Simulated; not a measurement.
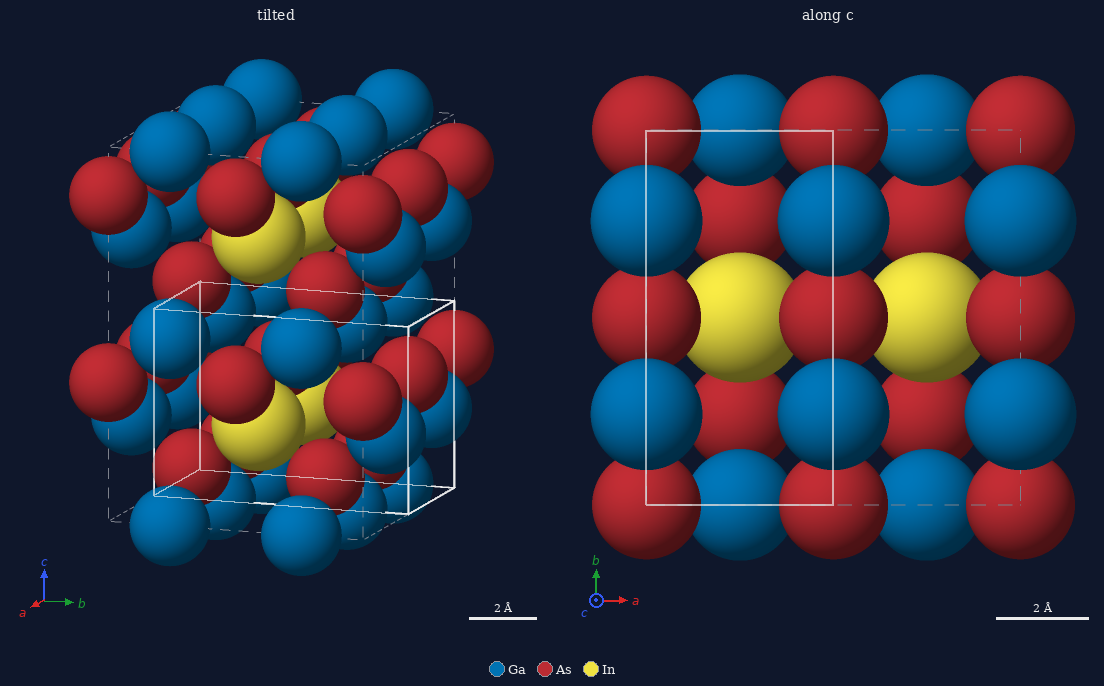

An orthographic space-filling view of the structure, slightly off an axis and along the c axis. The solid frame is a single conventional unit cell within a 2×1×2 block.

InGa₃As₄, space group Pmm2 (No. 25), a = 4.08 Å, b = 8.17 Å, c = 5.78 Å, α = 90.00°, β = 90.00°, γ = 90.00°.

The numbers come from difference of finished runs, DFT, r2SCAN, plane waves, PAW, using an energy cutoff of 500 eV.

### What is the electronic character?

A semiconductor at this level, with a gap of 0.57 eV.

Starting structure: a structure type filled with these elements by a generator (whether the compound takes this form wasn't checked). Earlier steps of the study, as a rule a relaxation of our own, may have changed the cell and positions, so they can lie some per cent off the listed ones. The program was used for an electronic-structure calculation on it.
